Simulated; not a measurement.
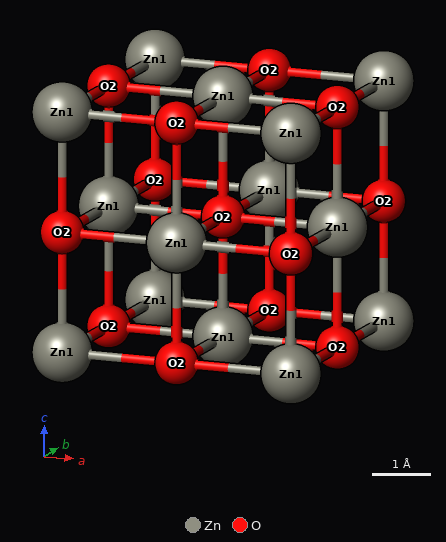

Figure 1. The structure (ball-and-stick view of the cell 4 times as large as that of the calculation, set on its symmetry axes, seen slightly off an axis; atoms are numbered from 1 in the order of the input). Near neighbours in the crystal (not all of them lie inside the picture): Zn has 6 O at 2.14 Å; O has 6 Zn at 2.14 Å.

**Two runs on ZnO**

System: ZnO (Fm-3m, 2 atoms in the cell).
Method of the first run: DFT PBE, scalar-relativistic, plane waves, PAW, no spin polarisation.

The structure was made by a generator, so it may or may not be a known phase. Text and figures count atoms from 1; the logs count them from 0 in places.

**Input, the first run**
```yaml
crystal:
  lattice:
    - [0.0, 2.1429925613, 2.1429925613]
    - [2.1429925613, 0.0, 2.1429925613]
    - [2.1429925613, 2.1429925613, 0.0]
  atoms:
    - { symbol: Zn, position: [0.0, 0.0, 0.0] }
    - { symbol: O, position: [0.5, 0.5, 0.5] }
basis:
  ecutwfc: 420
kpoints:
  mp_grid: { grid: [12, 12, 12] }
hamiltonian:
  xc: pbe
scf:
  occupations: { method: gaussian, width: 0.02 }
output:
  forces: true
  stress: true
  eigenvalues: true
```

Command:
```bash
dft run input.yaml --threads 1 --pin off --max-ram 2560MiB --backend cpu --events-out ev --progress --plain --runs-dir out
```

Hardware: 1 thread of Arm Neoverse V2, 24 GiB of memory available, shared host.

**Output, shortened to warnings, some set-up lines, iterations and results (the first run)**
```
Basis set: ecut = 420 eV, 387 PW (Γ), exchange–correlation on 48×48×48 points (8 copies of the dense FFT grid, shifted against one another)
Symmetry: 48 space group operations
k-points: 72 of 1728
Initial density: superposition of atomic densities (neutral atoms: chi_scale 0, normalization atom), corrected by the library's trained network
[...]
SCF iter   1: F=—  HF=-3886.530676 eV  |F-HF|=—  |Δ(HF+E_count)|=         —  Δρ=1.75e-3  dr2=2.63e-4  ethr=1.77e-3  ⟨swp⟩=5.0  Hψ=4949  notcnv=0
SCF iter   2: F=—  HF=-3886.531173 eV  |F-HF|=—  |Δ(HF+E_count)|=   4.97e-4  Δρ=4.93e-4  dr2=1.34e-5  ethr=1.46e-6  ⟨swp⟩=2.1  Hψ=2339  notcnv=0
SCF iter   3: F=—  HF=-3886.531177 eV  |F-HF|=—  |Δ(HF+E_count)|=   4.48e-6  Δρ=3.17e-4  dr2=6.96e-6  ethr=7.47e-8  ⟨swp⟩=2.0  Hψ=1517  notcnv=0
SCF iter   4: F=—  HF=-3886.531200 eV  |F-HF|=—  |Δ(HF+E_count)|=   2.26e-5  Δρ=6.79e-5  dr2=6.24e-7  ethr=3.86e-8  ⟨swp⟩=2.1  Hψ=1518  notcnv=0
SCF iter   5: F=—  HF=-3886.531200 eV  |F-HF|=—  |Δ(HF+E_count)|=   2.91e-8  Δρ=2.39e-5  dr2=1.05e-7  ethr=3.46e-9  ⟨swp⟩=1.5  Hψ=1060  notcnv=0
SCF iter   6: F=-3886.531200 eV  HF=-3886.531200 eV  |F-HF|=3.30e-10  |Δ(HF+E_count)|=   2.82e-8  Δρ=3.56e-6  dr2=1.57e-9  ethr=5.56e-10  ⟨swp⟩=4.0  Hψ=2999  notcnv=0
SCF 1 converged in 6 iterations: F = -3886.531200 eV  dr2 = 1.57e-9
SCF converged after 6 iterations
Free energy (F): -3886.531200 eV
Harris-Foulkes:  -3886.531200 eV  (|F-HF|=3.30e-10)
Internal energy: -3886.531200 eV  (E = F + TS)
E sigma→0 (E₀):  -3886.531200 eV
Fermi energy:    10.412272 eV
--- Per-component energies (eV) ---
  E_band       = 79.807223
  E_kinetic    = 306.572497
  E_local      = -1713.084673  (includes V_loc(G=0)·N_el)
  E_nonlocal   = 669.753599
  E_hartree    = 702.733628
  E_xc         = -210.051840
  E_vxc        = -145.146018  (∫ρ·V_xc dr)
  E_paw        = -1992.510798  (= ΣΔE_a)
  E_vpaw       = -443.756835  (= ΣTr[D̂ρ^β])
  E_aug_tail   = 0.001965  (compensation charges beyond the density's cutoff)
  E_ewald      = -1649.945577
  E_smearing   = -0.000000  (= −TS)
  E_closure    = -0.000000  (closes the sum)
  Σ components = -3886.531200   (vs F -3886.531200, Δ=0.00e0)
--- Forces (eV/Å), atoms counted from 1 ---
  atom   1  Zn    -0.00000000    -0.00000000     0.00000000
  atom   2  O      0.00000000    -0.00000000     0.00000000
  max |Σ_I F_I| component: 1.75e-29 eV/Å
--- Stress (GPa, compression-positive) ---
        5.435663       0.000000      -0.000000
       -0.000000       5.435663      -0.000000
       -0.000000       0.000000       5.435663
  P = ⅓ Tr σ = 5.4357 GPa (54.357 kbar)
```

For the second run the input was changed thus:
```diff
-    - [0.0, 2.1429925613, 2.1429925613]
-    - [2.1429925613, 0.0, 2.1429925613]
-    - [2.1429925613, 2.1429925613, 0.0]
+    - [0.0, 2.1206680987, 2.1206680987]
+    - [2.1206680987, 0.0, 2.1206680987]
+    - [2.1206680987, 2.1206680987, 0.0]
```

How does the second run compare with the first run?

With the same functional and potentials, the second run lies 16.3 meV per atom higher. The gap on the mesh goes from 0.89 to 1.04 eV. The pressure goes from 5.44 to 11.81 GPa. The volume per atom goes from 9.84 to 9.54 Å³. The cell is scaled evenly with the atoms at fixed fractional positions, so −ΔP/Δ ln V estimates the bulk modulus midway between the two volumes: about 200 GPa. The number of SCF iterations is the same. The plane waves at Γ go from 387 to 339.

**Output, shortened to warnings, some set-up lines, iterations and results (the second run)**
```
Basis set: ecut = 420 eV, 339 PW (Γ), exchange–correlation on 48×48×48 points (8 copies of the dense FFT grid, shifted against one another)
Symmetry: 48 space group operations
k-points: 72 of 1728
Initial density: superposition of atomic densities (neutral atoms: chi_scale 0, normalization atom), corrected by the library's trained network
[...]
SCF iter   1: F=—  HF=-3886.498220 eV  |F-HF|=—  |Δ(HF+E_count)|=         —  Δρ=1.78e-3  dr2=2.56e-4  ethr=1.77e-3  ⟨swp⟩=5.1  Hψ=5062  notcnv=0
SCF iter   2: F=—  HF=-3886.498623 eV  |F-HF|=—  |Δ(HF+E_count)|=   4.03e-4  Δρ=5.22e-4  dr2=1.57e-5  ethr=1.42e-6  ⟨swp⟩=2.2  Hψ=2412  notcnv=0
SCF iter   3: F=—  HF=-3886.498623 eV  |F-HF|=—  |Δ(HF+E_count)|=   4.62e-7  Δρ=3.33e-4  dr2=7.35e-6  ethr=8.71e-8  ⟨swp⟩=2.1  Hψ=1528  notcnv=0
SCF iter   4: F=—  HF=-3886.498650 eV  |F-HF|=—  |Δ(HF+E_count)|=   2.73e-5  Δρ=7.59e-5  dr2=8.75e-7  ethr=4.09e-8  ⟨swp⟩=2.0  Hψ=1584  notcnv=0
SCF iter   5: F=—  HF=-3886.498650 eV  |F-HF|=—  |Δ(HF+E_count)|=   2.33e-7  Δρ=2.63e-5  dr2=1.26e-7  ethr=4.86e-9  ⟨swp⟩=1.8  Hψ=1306  notcnv=0
SCF iter   6: F=-3886.498650 eV  HF=-3886.498650 eV  |F-HF|=6.53e-9  |Δ(HF+E_count)|=   4.37e-8  Δρ=7.79e-6  dr2=9.48e-9  ethr=5.56e-10  ⟨swp⟩=4.0  Hψ=3034  notcnv=0
SCF 1 converged in 6 iterations: F = -3886.498650 eV  dr2 = 9.48e-9
SCF converged after 6 iterations
Free energy (F): -3886.498650 eV
Harris-Foulkes:  -3886.498650 eV  (|F-HF|=6.53e-9)
Internal energy: -3886.498650 eV  (E = F + TS)
E sigma→0 (E₀):  -3886.498650 eV
Fermi energy:    11.049392 eV
--- Per-component energies (eV) ---
  E_band       = 88.098825
  E_kinetic    = 307.610164
  E_local      = -1687.475158  (includes V_loc(G=0)·N_el)
  E_nonlocal   = 669.987140
  E_hartree    = 693.704903
  E_xc         = -210.423276
  E_vxc        = -145.656370  (∫ρ·V_xc dr)
  E_paw        = -1992.589810  (= ΣΔE_a)
  E_vpaw       = -443.778604  (= ΣTr[D̂ρ^β])
  E_aug_tail   = 0.002090  (compensation charges beyond the density's cutoff)
  E_ewald      = -1667.314702
  E_smearing   = -0.000000  (= −TS)
  E_closure    = 0.000000  (closes the sum)
  Σ components = -3886.498650   (vs F -3886.498650, Δ=0.00e0)
--- Forces (eV/Å), atoms counted from 1 ---
  atom   1  Zn    -0.00000000     0.00000000    -0.00000000
  atom   2  O      0.00000000    -0.00000000    -0.00000000
  max |Σ_I F_I| component: 1.72e-29 eV/Å
--- Stress (GPa, compression-positive) ---
       11.812596      -0.000000      -0.000000
        0.000000      11.812596       0.000000
       -0.000000      -0.000000      11.812596
  P = ⅓ Tr σ = 11.8126 GPa (118.126 kbar)
```

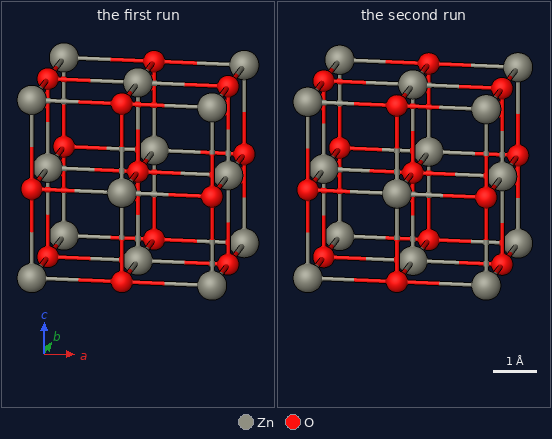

Figure 2. The two input geometries at one scale (ball-and-stick view of the cell 4 times as large as that of the calculation, set on its symmetry axes, seen slightly off an axis). The atoms keep their places relative to the cell (all moves are under 0.005 Å). The drawn cell changes as follows: a = b = c 4.286 → 4.241 Å (−1.0 %); the volume changes by −3.1 %. Among the contacts that change: O–Zn 2.143 → 2.121 Å.

**The two runs side by side**

| quantity | the first run | the second run |
| --- | --- | --- |
| outcome | converged | converged |
| free energy per atom (eV) | −1943.2656 | −1943.2493 |
| gap on the mesh (eV) | 0.89 | 1.04 |
| pressure (GPa) | 5.44 | 11.81 |
| volume per atom (Å³) | 9.84 | 9.54 |
| largest force (eV/Å) | 0.000 | 0.000 |
| SCF iterations | 6 | 6 |
| irreducible k-points | 72 | 72 |
| plane waves at Γ | 387 | 339 |
| wall time (shared host) | 1.1 s | 1.1 s |

For the first run: The cell is under a pressure of 5.4 GPa at this level, so it is not at its volume of zero pressure. For the second run: The cell is under a pressure of 11.8 GPa at this level, so it is not at its volume of zero pressure.
